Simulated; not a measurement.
System: fluorite-type SrCl2, space group Fm-3m (No. 225), 3 atoms in the primitive cell, relaxed with r2SCAN; unstrained, cubic a = 6.995 Å. The cell is strained biaxially in the (111) plane; the length along [111] and the atoms are relaxed again with r2SCAN. Points keep the names of the unstrained cell; those that the strain makes unlike carry their directions on the cubic axes x, y, z. Method: PBE, built-in PAW set, no spin polarisation, no spin-orbit coupling, 6×6×6 k mesh, 420 eV cutoff, Fermi-Dirac smearing of 0.02 eV.

At 0 % the lowest conduction levels at the points plotted lie 5.31 eV (Γ), 5.51 eV (X), 6.72 eV (L [1−1−1]/[1−11]/[11−1]) and 6.72 eV (L [111]) above the valence top at X.

**How does each level move from −1 % to +1.81 %?**

Γ falls by 0.08 eV, X stays within 0.01 eV, L [1−1−1]/[1−11]/[11−1] goes from 6.68 through a maximum of 6.72 eV near 0 % to 6.58 eV and L [111] rises by 0.08 eV. Unstrained, the L points are equivalent. At +1.81 % the lowest conduction level is 6.58 eV at L [1−1−1]/[1−11]/[11−1] and 6.77 eV at L [111] above the valence top, a splitting of 0.19 eV, which isn't proportional to the strain. The lowest is the one at Γ, over the whole range, so among these points the gap stays indirect.

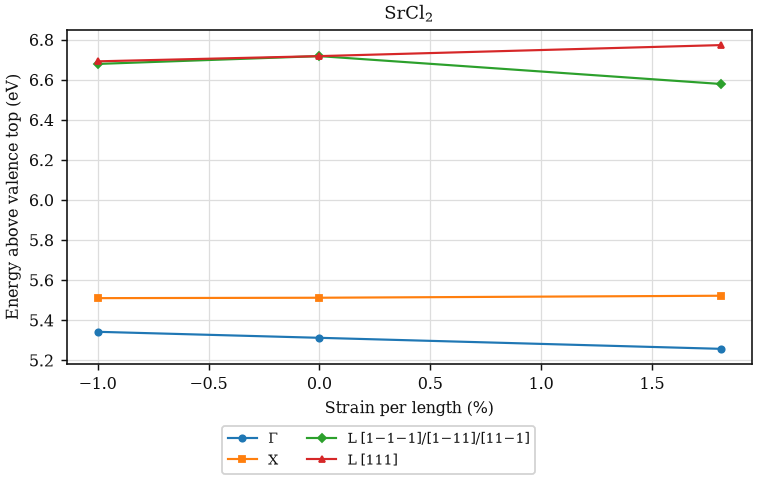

Lowest conduction level at each named k point, counted from the valence-band top at X.

```csv
strain,Γ (eV),X (eV),L [1−1−1]/[1−11]/[11−1] (eV),L [111] (eV)
−1 %,5.34,5.51,6.68,6.69
0 %,5.31,5.51,6.72,6.72
+1.81 %,5.26,5.52,6.58,6.77
```

LDA, GGA and most meta-GGA functionals understate gaps. The cell was built by a generator and needn't be a form met in nature.

Run times: 3 timed runs behind this (PBE single point; inputs of 3 atoms) took 0.92 to 1.2 s of wall time each, on 2 to 4 threads of Arm Neoverse V1 or Arm Neoverse V2 (where recorded). Some hosts were shared, and the program was a development build.
